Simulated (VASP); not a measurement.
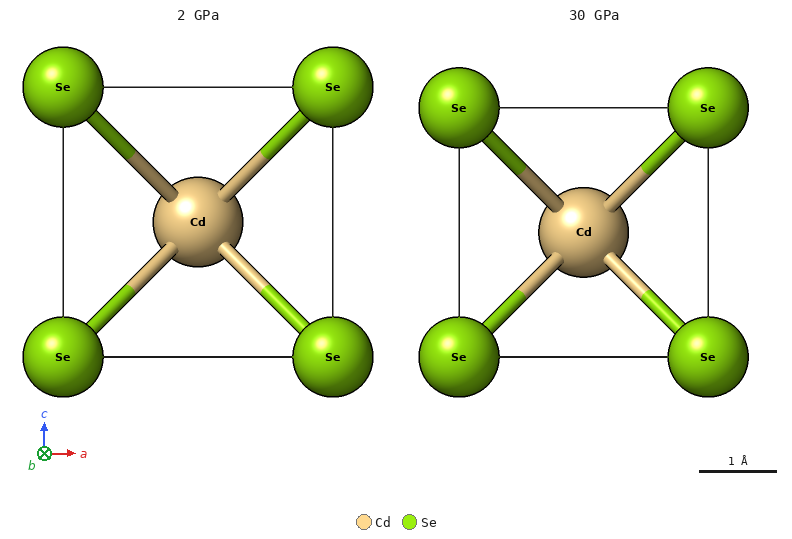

A crystal of CdSe (a generated structure, set up in Pm-3m), relaxed (cell and atoms) at several target pressures. The picture shows the first and the last member. Style: ball-and-stick. Shown: the cell of the calculation, along the b axis.

Computed with VASP 6.6.1: PBE, VASP PAW PBE potentials, recommended. Settings: plane-wave cutoff 600 eV; k-point mesh 8 × 8 × 8; occupations fermi-dirac; smearing width 0.05 eV; no spin polarisation.

| pressure (GPa) | volume (Å³/atom) | a (Å) |
| --- | --- | --- |
| 2 | 21.870 | 3.523 |
| 5 | 20.993 | 3.476 |
| 10 | ? | ? |
| 20 | 18.300 | 3.320 |
| 30 | 17.209 | 3.253 |

One row is withheld. What does the calculation give there?

A parabola through three neighbouring rows (2, 5, 20) gives, with Lagrange weights, (−0.9259)(21.870) + (1.7778)(20.993) + (0.1481)(18.300) = 19.782 Å³/atom. The calculation gives 19.868 Å³/atom (a = 3.412 Å). The estimate is 0.086 Å³/atom too low. From the first member to the last: Cd–Se 3.051 → 2.817 Å.

The whole series:

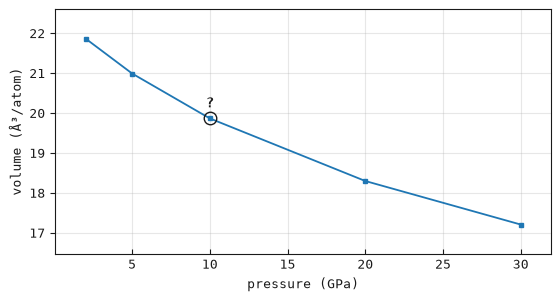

Run times: 5 timed runs behind this (PBE cell relaxation; inputs of 2 atoms) took 23 to 64 s of wall time each (median 41 s), on one MPI rank of Intel Xeon Platinum 8488C (Sapphire Rapids). Launch command: `mpirun -np 1 vasp_std > vasp.out`. The hosts were shared, so the times are rough.
